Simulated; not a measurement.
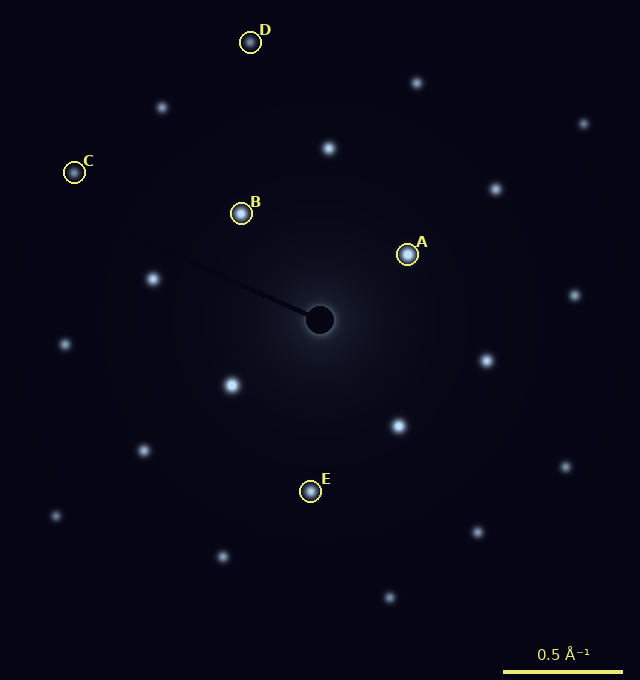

The pattern is a kinematic simulation for 300 kV electrons (no multiple scattering; isotropic B = 0.5 Å²). The zone axis points towards the electron source and the pattern is seen from the source side.

The sample is Hg, space group R-3m (No. 166), a = 3.583 Å, c = 6.490 Å (hexagonal axes). Structure: coordinates from a relaxation with the program, DFT PBEsol, scalar-relativistic, plane waves, PAW; the starting structure was generated, so it need not be a known form of this composition.

Spot A is indexed 0 0 -3 and spot B -1 2 0.

### Index the other marked spots.

C = −A + 2B = -2 4 3 (d = 0.828 Å). D = A + 2B = -2 4 -3 (d = 0.828 Å). E = −A − B = 1 -2 3 (d = 1.380 Å).

### Find the zone axis.

The cross product of A and B is parallel to [210]; every spot obeys hu + kv + lw = 0.

The PBEsol cell relaxation behind this took 62 s on one thread (processor not recorded). The program was a development build.
